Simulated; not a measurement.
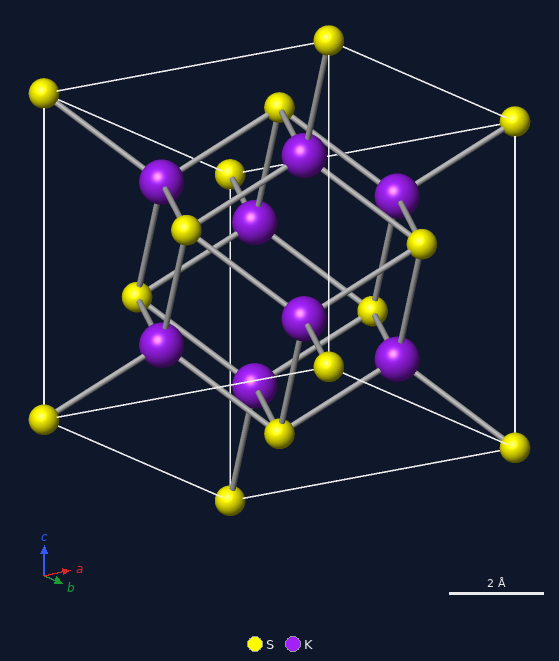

Normal modes of solid K$_{2}$S (a generated structure) at a fixed volume, space group Fm-3m (No. 225), at the zone centre. The picture is a ball-and-stick view of the conventional cell (4 times the calculation's cell), seen from a free direction. Lengths and directions refer to the drawn axes.

The calculation used DFT LDA, scalar-relativistic, plane waves, PAW. Settings: plane-wave cutoff 420 eV; k-point mesh 6 × 6 × 6; occupations fixed; no spin polarisation.

Frequencies are those without the non-analytic (LO–TO) term.

Question: Which optical modes does it have, at what frequencies, and is it stable there?

Answer: The calculation's cell holds 3 atoms, so there are 6 optical modes, in 2 levels. The optical modes span T₂g + T₁u. No level is unstable.

```json
{"level": "1", "symmetry": "T₂g", "frequency (cm⁻¹)": "127", "activity": "Raman-active"}
{"level": "2", "symmetry": "T₁u", "frequency (cm⁻¹)": "167", "activity": "infrared-active"}
```

The displacement patterns (one member of each degenerate set):

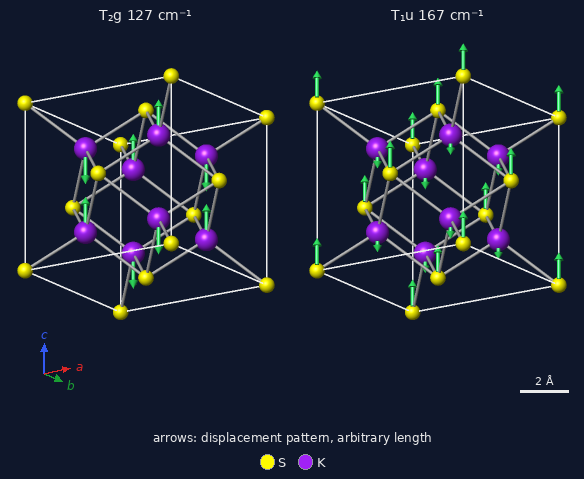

Cost: the LDA phonon run behind this took 2 min (wall time) on one thread (processor not recorded). The command was `dft run input.yaml --threads 1 --pin off --max-ram 1228MiB --backend cpu --events-out ev --progress --plain --runs-dir out`. The program was a development build.
